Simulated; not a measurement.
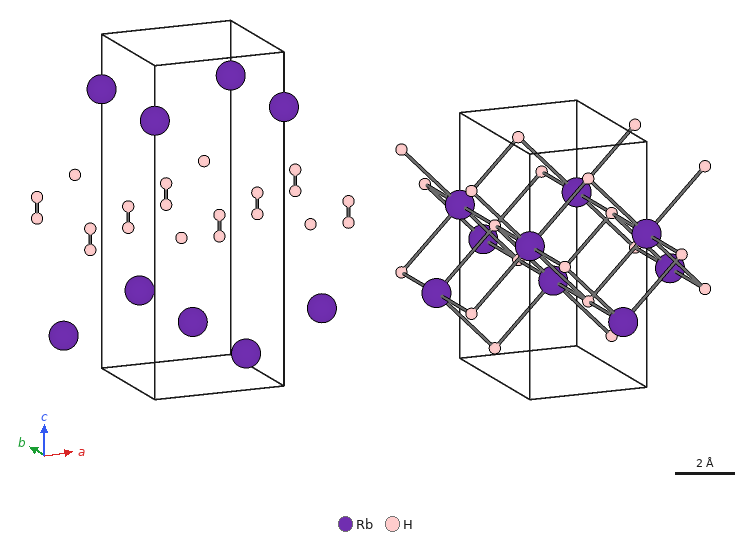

Two geometries of a crystal of RbH2 (a generated structure, set up in Pmmn), drawn at one scale. One is the start of a relaxation, the other its converged end. Style: ball-and-stick. Shown: the cell of the calculation, slightly off an axis.

Method: DFT PBE, scalar-relativistic, plane waves, PAW. Settings: plane-wave cutoff 420 eV; k-point mesh 10 × 6 × 6; occupations gaussian; smearing width 0.1 eV; no spin polarisation; cell and atoms relaxed; force threshold 0.01 eV/Å; at most 80 steps.

### Which one is relaxed?

The left one is the relaxed one. After 44 accepted moves (47 points after the start) the energy has fallen by 868 meV per atom. Largest force component: 0.35 eV/Å at the start, 0.0049 eV/Å at the end. The pressure goes from −0.85 to 0.00 GPa. The line search rejected the trial step at point 12 of the run, counted from 0. At 2 points the geometry stayed and the basis and grid were re-selected for the new cell (energy shift of 6.5 meV per atom at most each time). The largest moves relative to the cell, 4.03 Å, are those of H atoms. By element the largest moves are H 4.03 Å, Rb 2.47 Å. Cell: a 4.329 → 4.786 Å (+10.6 %), b 6.121 → 4.659 Å (−23.9 %), c 8.657 → 11.774 Å (+36.0 %). Volume +14.4 %. Near-neighbour distances that change, for instance: H–H 4.329 → 0.755 Å, H–Rb 3.061 → 4.935 Å, H–Rb 3.061 → 4.290 Å, H–Rb 3.061 → 4.267 Å. New near contacts form: H–H (4.33 → 0.76 Å). The space group stays Pmmn (No. 59). Cost: 14 min on 1 thread of Arm Neoverse V2 (shared host), peak memory 0.66 GiB.
